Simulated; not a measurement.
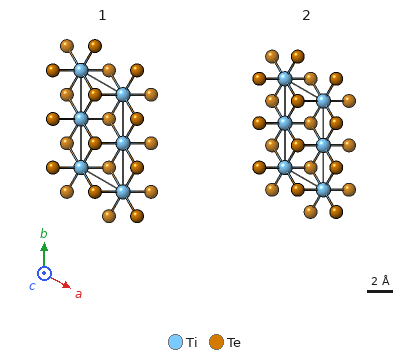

Two geometries of a slab of composition TiTe2 (coarse preliminary run), drawn at one scale. One is the start of a relaxation, the other its converged end. Style: ball-and-stick. Shown: the 1 × 2 repeat of the cell, outlined in the plane, without the vacuum, along the c axis.

These are results of DFT PBE+D3(BJ), scalar-relativistic, plane waves, PAW, not measurements. Set-up: plane-wave cutoff 420 eV; k-point mesh 6 × 6 × 1; occupations gaussian; smearing width 0.1 eV; no spin polarisation; cell and atoms relaxed; force threshold 0.05 eV/Å; at most 80 steps.

> Which geometry has the lower energy?

Structure 2 is the relaxed one. The energy falls by 0.442 eV per cell of the calculation in 3 accepted moves (4 points after the start). Largest force component: 0.79 eV/Å at the start, 0.036 eV/Å at the end. At 1 point the geometry stayed and the basis and grid were re-selected for the new cell (energy shift of 1.9 meV per cell of the calculation at most each time). The largest moves relative to the cell and the layer's centre, 0.032 Å, are those of Te atoms. Ti stays in place. In the plane the drawn cell goes a 4.048 → 3.698 Å (−8.6 %), b 8.096 → 7.397 Å (−8.6 %). Among the contacts that change: Te–Ti 2.900 → 2.760 Å. Among the angles between lasting bonds that change: Ti–Te–Ti 88.5° → 84.1°, Te–Ti–Te 91.5° → 95.9°, Te–Ti–Te 88.5° → 84.1°.

Timing: the PBE+D3(BJ) cell relaxation behind this (3 atoms in its input) took 27 s of wall time on one thread (processor not recorded). The program was a development build.
